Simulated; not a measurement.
Geometry relaxation, with input and output: TiO$_{2}$ (part 3 of 3)

The same run, continued: TiO$_{2}$ (I4₁/amd, 6 atoms in the cell); DFT, PBEsol, plane waves, PAW, no spin polarisation; cutoff 420 eV, 8×8×8 k-mesh, Fermi–Dirac smearing of 0.03 eV. The structure was built on a prototype by a generator.

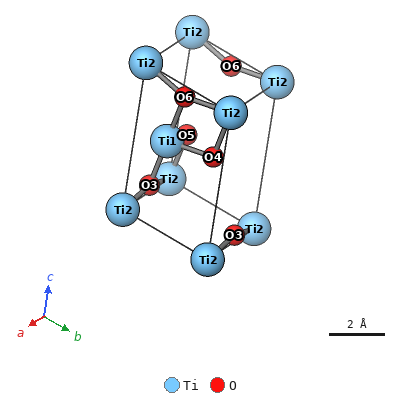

*The geometry at step 11 of the log (ball-and-stick view of the reduced cell, seen slightly off an axis; atoms are numbered from 1 in the order of the input).*

Input file
```yaml
crystal:
  lattice:
    - [-2.1681731, 2.1681731, 5.442114481]
    - [2.1681731, -2.1681731, 5.442114481]
    - [2.1681731, 2.1681731, -5.442114481]
  atoms:
    - { symbol: Ti, position: [0.75, 0.25, 0.5] }
    - { symbol: Ti, position: [0.0, 0.0, 0.0] }
    - { symbol: O, position: [0.542, 0.042, 0.5] }
    - { symbol: O, position: [0.792, 0.792, 0.0] }
    - { symbol: O, position: [0.208, 0.208, 0.0] }
    - { symbol: O, position: [0.958, 0.458, 0.5] }
kpoints:
  mp_grid: { grid: [8, 8, 8] }
hamiltonian:
  xc: pbesol
scf:
  occupations: { method: fermi_dirac, width: 0.03 }
relax:
  f_tol: 0.01
  cell: {}
  max_steps: 120
```

Launch command:
```bash
dft run input.yaml --threads 2 --pin off --max-ram 2211MiB --backend cpu --events-out ev --progress --plain --runs-dir out
```

Results in brief

```csv
quantity,value
outcome,converged
space group (tolerance 0.01 Å),I4₁/amd (141)
electrons treated,48
free energy,−7199.7333 eV
Fermi energy,8.329 eV
pressure,0.02 GPa
final volume,67.87 Å³
largest force (length of the vector) at the end,0.001 eV/Å
final cell,"a = 5.470 Å, b = 5.470 Å, c = 5.470 Å, α = 139.70°, β = 139.70°, γ = 58.32°"
hardware,"2 threads of Arm Neoverse V2, 24 GiB of memory available, shared host"
wall time,40 s (CPU time 78 s)
peak memory,0.45 GiB
```
